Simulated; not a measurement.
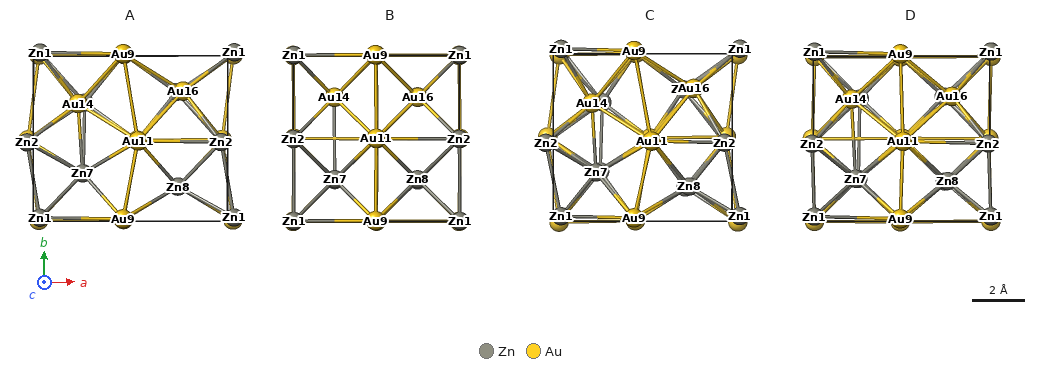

4 geometries from one relaxation of crystalline ZnAu (a generated structure, set up in P1) (coarse preliminary run), in shuffled order. The picture is a ball-and-stick view of the cell of the calculation, reduced to other axes, seen along the c axis. Lengths and directions refer to the drawn axes.

Case: elements placed on the bcc lattice with unlike neighbours.

Theory: DFT PBE, scalar-relativistic, plane waves, PAW. (plane-wave cutoff 420 eV; k-point mesh 2 × 2 × 2; occupations gaussian; smearing width 0.1 eV; mesh shifted by (0.5, 0.5, 0.5); no spin polarisation; cell and atoms relaxed; force threshold 0.04 eV/Å; at most 50 steps)

Q: Order the frames from highest to lowest energy.

A: B, D, C, A. They are steps 0, 3, 8, 19, at +1.579 eV per cell of the calculation, +0.750 eV per cell of the calculation, +0.391 eV per cell of the calculation relative to the last. The energy falls by 1.579 eV per cell of the calculation in 14 accepted moves (19 points after the start). Largest force component: 1.1 eV/Å at the start, 0.04 eV/Å at the end. The pressure goes from −0.06 to −0.04 GPa. The line search rejected the trial steps at points 5, 11, 13 of the run, counted from 0. At 2 points the geometry stayed and the basis and grid were re-selected for the new cell (energy shift of 52.9 meV per cell of the calculation at most each time). The atom that moves furthest relative to the cell is an Au atom (0.38 Å along [1 2 2]). Largest moves by element: Au 0.38 Å, Zn 0.31 Å. The volume changes by −0.4 %, with a 6.428 → 7.522 Å (+17.0 %), b 6.428 → 6.398 Å (−0.5 %), c 6.428 → 5.496 Å (−14.5 %), γ 90.0° → 89.8°. Near-neighbour distances that change, for instance: Au–Au 3.203 → 4.247 Å, Au–Zn 3.219 → 2.648 Å, Au–Zn 3.252 → 2.719 Å, Au–Zn 3.220 → 2.702 Å. Bond angles that change, for instance: Au–Zn–Au 70.4° → 98.5°, Au–Zn–Au 109.2° → 131.4°, Au–Zn–Au 108.2° → 129.1°. The space group (tolerance 0.01 Å) goes from P1 (No. 1) to P2 (No. 3). The run took 3.9 min on 4 threads of Arm Neoverse V1 (shared host), peak memory 1 GiB.

Limits of the set-up: the k-point mesh is coarse for a cell with partly filled bands.
